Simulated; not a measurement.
System: Bi.

How it was computed, with an electronic-structure code: a formula put on the sites of a structure type, uncorrected energy per atom over the elements' standard states (H N O F Cl as gases), plane-wave PAW DFT, cell and atoms relaxed at 0 K and 0 GPa, spin start parallel or as listed, metals to 4 meV/atom. Level: r2SCAN, no spin polarisation.

- wave cutoff: 500 eV

The names give the starting types; a cell can relax into another structure.

What does the calculation give for the energy above the element's standard state of each starting structure type? The cases: simple cubic; fcc; alpha-mercury type; indium (bct).

The same space group, volume and energy are reached by alpha-mercury type and simple cubic (No. 221). The lowest are alpha-mercury type and simple cubic, which are equal within what the calculation resolves; the next, indium (bct), is 0.213 eV/atom higher.

```tsv
starting structure type	energy above the element's standard state (eV/atom)	volume per atom (Å³)	final space group number
simple cubic	0.075	34.50	221
fcc	0.312	31.38	225
alpha-mercury type	0.074	34.41	221
indium (bct)	0.287	31.73	139
```

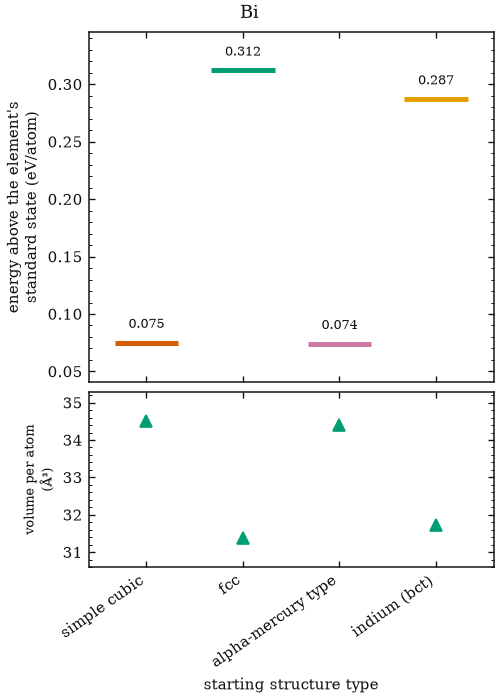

Time and hardware: 4 timed runs behind this (r2SCAN cell relaxation) took 23 s to 2.9 min of wall time each, on one thread (processor not recorded). The program was a development build.
